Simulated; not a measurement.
Consider YN.

The calculation's input:

```
crystal:
  lattice:
    - [3.4023018337, 0.0, 0.0]
    - [-1.7011509169, 2.9464798194, 0.0]
    - [0.0, 0.0, 5.971602854]
  atoms:
    - { symbol: "Y", position: [0.0, 0.0, 0.0] }
    - { symbol: "Y", position: [0.0, 0.0, 0.5] }
    - { symbol: "N", position: [0.3333333333, 0.6666666667, 0.25] }
    - { symbol: "N", position: [0.6666666667, 0.3333333333, 0.75] }
kpoints:
  mp_grid: { grid: [12, 12, 4] }
  band_path:
    path:
      - [0.0, 0.0, 0.0]
      - [0.5, 0.0, 0.0]
      - [0.3333333333, 0.3333333333, 0.0]
      - [0.0, 0.0, 0.5]
      - [0.5, 0.0, 0.5]
      - [0.3333333333, 0.3333333333, 0.5]
    npoints: 1
hamiltonian:
  xc: pbe
scf:
  occupations: { method: fermi_dirac, width: 0.02 }
  n_extra_bands: 10
magnetization:
  noncollinear: true
  spin_orbit: true
output:
  forces: true
  stress: true
  eigenvalues: true
  write_density: true
  write_potential: true
  elf: true
  volumetric_format: npy
```

Command:

```sh
dft run input.yaml --threads 2 --pin off --max-ram 2211MiB --backend cpu --events-out ev --progress --plain --runs-dir out
```

Below, planes, directions and counts refer to the conventional cell (a = 3.40 Å, b = 3.40 Å, c = 5.97 Å, α = 90.00°, β = 90.00°, γ = 120.00°).

Space group P6₃/mmc; started from the NiAs prototype, which need not be the ambient phase.

These are results of an electronic-structure code, DFT, PBE with spin-orbit coupling, plane waves, PAW, not measurements.

Question: What will maps of the valence pseudo-density and electron localisation function show?

Answer: Y–N (2.47 Å): the density is about 0.34 e/Å³ at the midpoint; the ELF peaks at about 0.85 in the valence shell of N, 0.7 Å from its nucleus, and drops to about 0.15 between the two atoms (an ionic contact with no shared pair).

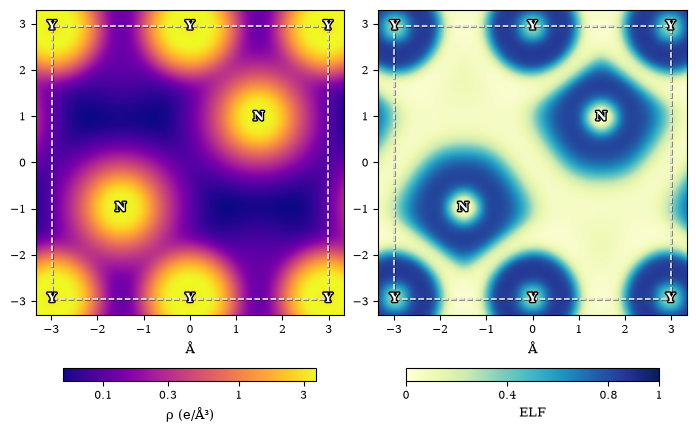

Computed valence pseudo-density and electron localisation function on the (110) plane of the conventional cell, in this order. 

In a PAW calculation such maps are meaningful between the atoms, not at the nuclei.

Timing: the run behind this (4 atoms in its input) needed 30 s (wall time) on 2 threads of Arm Neoverse N1, with a peak memory of 0.55 GiB. The host was shared, so the time is rough. The program was a development build.
